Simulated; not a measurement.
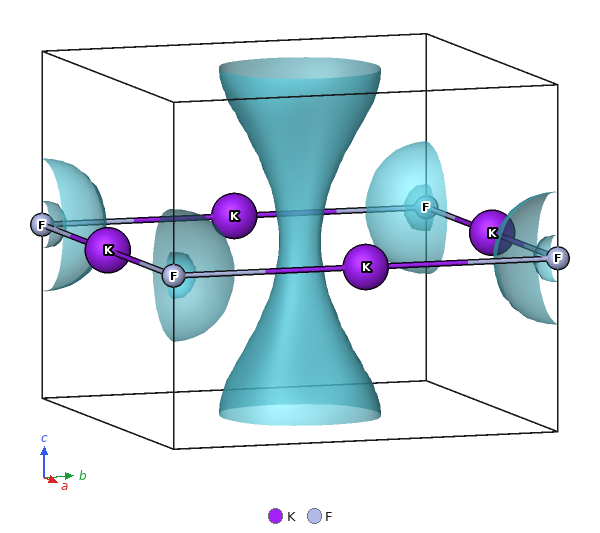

Figure 1: K2F. Isosurface of the ELF at 0.7 (cyan), seen slightly off an axis. Only the valence region is drawn (cores and ρ < 0.01 e/Å³ removed). Sticks mark near contacts.

Space group P4/mmm; a structure generated by program, which may or may not match a known phase; computed without spin polarisation.

Theory: DFT PBE, scalar-relativistic, plane waves, PAW.

Question: Identify the bonds, lone pairs and shells in this picture.

Answer: The surface consists of one region wrapped around F (its valence shell) and channels that run through the cell in one direction, counted in one cell of 3 atoms. Regions shared between cells count once.

Values along some short contacts:
K–F (2.62 Å): the ELF is about 0 at the midpoint; no shared electron pair shows on this line.

Question: Does the calculation make it a metal, or give it a gap?

Answer: It is metallic or semimetallic at this level of theory: no gap opens.

Run time: the PBE cell relaxation behind this (3 atoms in its input) took 39 s of wall time on one thread of Arm Neoverse V2, with a peak memory of 0.5 GiB. The host was shared, so the time is rough. The program was a development build.
